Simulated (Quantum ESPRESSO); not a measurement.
## Single-point calculation, with input and output: HfN

HfN (2 atoms in the cell), computed with Kohn-Sham DFT of a periodic cell, PBE, JTH 2.0 PBE, no spin polarisation (Quantum ESPRESSO 7.5).

The structure was built on a prototype by a generator; it need not be a known phase.

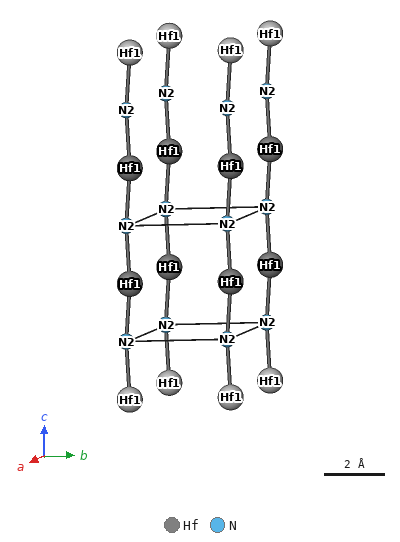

Fig. 1: The structure as given in the input (ball-and-stick view of the cell of the calculation, repeated 1 × 1 × 2, seen slightly off an axis; neighbours outside the cell are drawn fainter; atoms are numbered from 1 in the order of the input). An atom can appear more than once, as a periodic image.

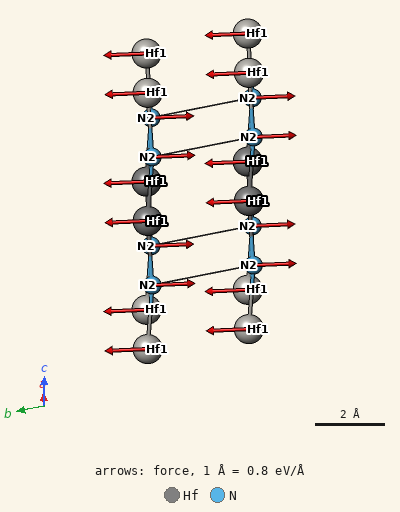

Fig. 2: Forces on the atoms as red arrows (ball-and-stick view of the cell of the calculation, seen at an oblique angle; neighbours outside the cell are drawn fainter; atoms are numbered from 1 in the order of the input). The largest act on Hf1 (1.02 eV/Å); N2 (1.02 eV/Å). The geometry is not a stationary point of this energy.

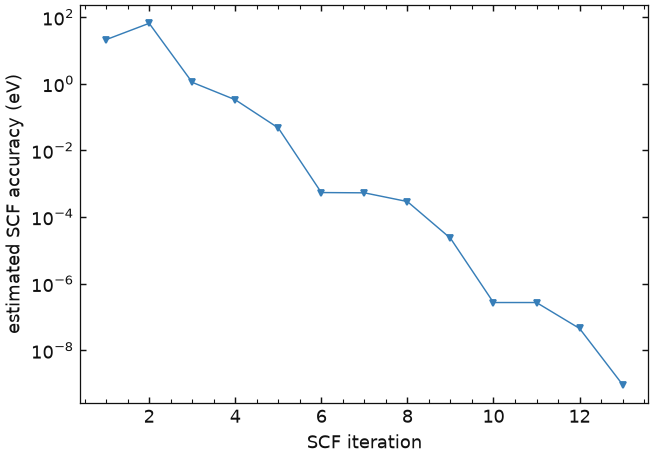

Fig. 3: Convergence of the self-consistent field: estimated SCF accuracy against the iteration. The field takes 13 iterations in all.

These pictures come from the run below.

**Input file**
```
&CONTROL
  calculation = 'scf'
  prefix = 'pwscf'
  outdir = './tmp'
  pseudo_dir = './pseudo'
  tprnfor = .true.
  tstress = .true.
  disk_io = 'nowf'
/
&SYSTEM
  ibrav = 0
  nat = 2
  ntyp = 2
  ecutwfc = 50
  ecutrho = 300
  nbnd = 15
  occupations = 'smearing'
  smearing = 'gaussian'
  degauss = 0.00367493
/
&ELECTRONS
  conv_thr = 4d-10
  electron_maxstep = 120
  mixing_beta = 0.5
/
ATOMIC_SPECIES
Hf   178.4900 Hf.GGA_PBE-JTH.UPF
N     14.0070 N.GGA_PBE-JTH.UPF
CELL_PARAMETERS angstrom
   3.4332100000    0.0000000000    0.0000000000
  -1.7166000000    2.9732400000    0.0000000000
   0.0000000000    0.0000000000    3.9698200000
ATOMIC_POSITIONS crystal
Hf     0.0217910000    0.0273210000    0.5001370000
N     -0.0030110000   -0.0176230000   -0.0006030000
K_POINTS automatic
13 13 10 0 0 0
```

Run as:
```bash
OMP_NUM_THREADS=1 pw.x -in pw.in > pw.out
```

**Output**
```
This program is part of the open-source Quantum ESPRESSO suite
     for quantum simulation of materials; please cite
         "P. Giannozzi et al., J. Phys.:Condens. Matter 21 395502 (2009);
         "P. Giannozzi et al., J. Phys.:Condens. Matter 29 465901 (2017);
         "P. Giannozzi et al., J. Chem. Phys. 152 154105 (2020);
          URL
     in publications or presentations arising from this work. More details at

     file Hf.GGA_PBE-JTH.UPF: wavefunction(s)  5S 5P 6P 5D 0D renormalized
     file N.GGA_PBE-JTH.UPF: wavefunction(s)  0S 0P renormalized

     G-vector sticks info
     --------------------
     sticks:   dense  smooth     PW     G-vecs:    dense   smooth      PW
     Sum         859     583    187                24059    13119    2413

     Using Slab Decomposition

     bravais-lattice index     =            0
     lattice parameter (alat)  =       6.4878  a.u.
     unit-cell volume          =     273.4625 (a.u.)^3
     number of atoms/cell      =            2
     number of atomic types    =            2
     number of electrons       =        17.00
     number of Kohn-Sham states=           15
     kinetic-energy cutoff     =      50.0000  Ry
     charge density cutoff     =     300.0000  Ry
     scf convergence threshold =      4.0E-10
     mixing beta               =       0.5000
     number of iterations used =            8  plain     mixing
     Exchange-correlation= SLA PW PBX PBC
                           (   1   4   3   4   0   0   0)

     celldm(1)=   6.487827  celldm(2)=   0.000000  celldm(3)=   0.000000
     celldm(4)=   0.000000  celldm(5)=   0.000000  celldm(6)=   0.000000

     crystal axes: (cart. coord. in units of alat)
               a(1) = (   1.000000   0.000000   0.000000 )
               a(2) = (  -0.499999   0.866023   0.000000 )
               a(3) = (   0.000000   0.000000   1.156300 )

     reciprocal axes: (cart. coord. in units 2 pi/alat)
               b(1) = (  1.000000  0.577350 -0.000000 )
               b(2) = (  0.000000  1.154703  0.000000 )
               b(3) = (  0.000000 -0.000000  0.864828 )

     PseudoPot. # 1 for Hf read from file:
     Hf.GGA_PBE-JTH.UPF
     Pseudo is Projector augmented-wave + core cor, Zval = 12.0
     Generated using ATOMPAW code
     Shape of augmentation charge: SINC**2
     Using radial grid of 1119 points,  6 beta functions with:
                l(1) =   0
                l(2) =   0
                l(3) =   1
                l(4) =   1
                l(5) =   2
                l(6) =   2
     Q(r) pseudized with 0 coefficients

     PseudoPot. # 2 for N  read from file:
     N.GGA_PBE-JTH.UPF
     Pseudo is Projector augmented-wave + core cor, Zval =  5.0
     Generated using ATOMPAW code
     Shape of augmentation charge: SINC**2
     Using radial grid of  933 points,  4 beta functions with:
                l(1) =   0
                l(2) =   0
                l(3) =   1
                l(4) =   1
     Q(r) pseudized with 0 coefficients

     atomic species   valence    mass     pseudopotential
     Hf               12.00   178.49000     Hf( 1.00)
     N                 5.00    14.00700     N ( 1.00)

     No symmetry found

   Cartesian axes

     site n.     atom                  positions (alat units)
         1        Hf     tau(   1) = (   0.0081305   0.0236606   0.5783083  )
         2        N      tau(   2) = (   0.0058005  -0.0152619  -0.0006972  )

     number of k points=   846  Gaussian smearing, width (Ry)=  0.0037

     Number of k-points >= 100: set verbosity='high' to print them.

     Dense  grid:    24059 G-vectors     FFT dimensions: (  36,  36,  45)

     Smooth grid:    13119 G-vectors     FFT dimensions: (  30,  30,  36)

     Check: negative core charge=   -0.000017

     Initial potential from superposition of free atoms

     starting charge      16.9981, renormalised to      17.0000
     Starting wfcs are   26 randomized atomic wfcs

     Self-consistent Calculation

     iteration #  1     ecut=    50.00 Ry     beta= 0.50
     Davidson diagonalization with overlap
     ethr =  1.00E-02,  avg # of iterations =  2.9

     total energy              =    -723.66620225 Ry
     estimated scf accuracy    <       1.56312733 Ry

     iteration #  2     ecut=    50.00 Ry     beta= 0.50
     Davidson diagonalization with overlap
     ethr =  9.19E-03,  avg # of iterations =  2.0

     total energy              =    -723.72324574 Ry
     estimated scf accuracy    <       4.81191457 Ry

     iteration #  3     ecut=    50.00 Ry     beta= 0.50
     Davidson diagonalization with overlap
     ethr =  9.19E-03,  avg # of iterations =  2.0

     total energy              =    -724.35875316 Ry
     estimated scf accuracy    <       0.08002119 Ry

     iteration #  4     ecut=    50.00 Ry     beta= 0.50
     Davidson diagonalization with overlap
     ethr =  4.71E-04,  avg # of iterations =  2.0

     total energy              =    -724.35701320 Ry
     estimated scf accuracy    <       0.02402352 Ry

     iteration #  5     ecut=    50.00 Ry     beta= 0.50
     Davidson diagonalization with overlap
     ethr =  1.41E-04,  avg # of iterations =  2.4

     total energy              =    -724.35777725 Ry
     estimated scf accuracy    <       0.00345765 Ry

     iteration #  6     ecut=    50.00 Ry     beta= 0.50
     Davidson diagonalization with overlap
     ethr =  2.03E-05,  avg # of iterations =  3.9

     total energy              =    -724.35829293 Ry
     estimated scf accuracy    <       0.00003982 Ry

     iteration #  7     ecut=    50.00 Ry     beta= 0.50
     Davidson diagonalization with overlap
     c_bands:  1 eigenvalues not converged
     c_bands:  1 eigenvalues not converged
     c_bands:  1 eigenvalues not converged
     ethr =  2.34E-07,  avg # of iterations =  4.6

     total energy              =    -724.35830181 Ry
     estimated scf accuracy    <       0.00003870 Ry

     iteration #  8     ecut=    50.00 Ry     beta= 0.50
     Davidson diagonalization with overlap
     ethr =  2.28E-07,  avg # of iterations =  2.0

     total energy              =    -724.35831021 Ry
     estimated scf accuracy    <       0.00002098 Ry

     iteration #  9     ecut=    50.00 Ry     beta= 0.50
     Davidson diagonalization with overlap
     ethr =  1.23E-07,  avg # of iterations =  1.0

     total energy              =    -724.35831106 Ry
     estimated scf accuracy    <       0.00000169 Ry

     iteration # 10     ecut=    50.00 Ry     beta= 0.50
     Davidson diagonalization with overlap
     ethr =  9.92E-09,  avg # of iterations =  2.0

     total energy              =    -724.35831127 Ry
     estimated scf accuracy    <       0.00000002 Ry

     iteration # 11     ecut=    50.00 Ry     beta= 0.50
     Davidson diagonalization with overlap
     ethr =  1.46E-10,  avg # of iterations =  2.4

     total energy              =    -724.35831127 Ry
     estimated scf accuracy    <       0.00000002 Ry

     iteration # 12     ecut=    50.00 Ry     beta= 0.50
     Davidson diagonalization with overlap
     ethr =  8.96E-11,  avg # of iterations =  1.0

     total energy              =    -724.35831126 Ry
     estimated scf accuracy    <          3.3E-09 Ry

     iteration # 13     ecut=    50.00 Ry     beta= 0.50
     Davidson diagonalization with overlap
     ethr =  1.95E-11,  avg # of iterations =  2.0

     End of self-consistent calculation

     Number of k-points >= 100: set verbosity='high' to print the bands.

     the Fermi energy is     7.8821 ev

!    total energy              =    -724.35831126 Ry
     total all-electron energy =      -724.358311 Ry
     estimated scf accuracy    <          6.8E-11 Ry
     smearing contrib. (-TS)   =      -0.00014884 Ry
     internal energy E=F+TS    =    -724.35816242 Ry

     The total energy is F=E-TS. E is the sum of the following terms:
     one-electron contribution =     -38.03217885 Ry
     hartree contribution      =      23.74249072 Ry
     xc contribution           =     -32.09634308 Ry
     ewald contribution        =     -82.80207699 Ry
     one-center paw contrib.   =    -595.17005421 Ry

     convergence has been achieved in  13 iterations

     Forces acting on atoms (cartesian axes, Ry/au):

     atom    1 type  1   force =     0.00198608    0.03951856   -0.00237045
     atom    2 type  2   force =    -0.00198608   -0.03951856    0.00237045

     Total force =     0.056059     Total SCF correction =     0.000002

     Computing stress (Cartesian axis) and pressure

          total   stress  (Ry/bohr**3)                   (kbar)     P=       -0.94
  -0.00003178   0.00000186  -0.00000017           -4.67        0.27       -0.03
   0.00000186  -0.00002415  -0.00000273            0.27       -3.55       -0.40
  -0.00000017  -0.00000273   0.00003684           -0.03       -0.40        5.42

=------------------------------------------------------------------------------=
   JOB DONE.
=------------------------------------------------------------------------------=
```

**Results in brief**

```csv
quantity,value
outcome,converged
space group (tolerance 0.01 Å),Pm (6)
electrons treated,17
free energy,−9855.3969 eV
Fermi energy,7.882 eV
gap on the k-point mesh,none (metallic)
pressure,−0.09 GPa
largest force (length of the vector),1.019 eV/Å
hardware,"1 thread of Arm Neoverse V2, 24 GiB of memory available, shared host"
wall time,4.7 min
peak memory,0.44 GiB
```

**Notes**

Spin–orbit coupling is left out, which matters for Hf. The cell holds an odd number of electrons but the run has no spin polarisation.
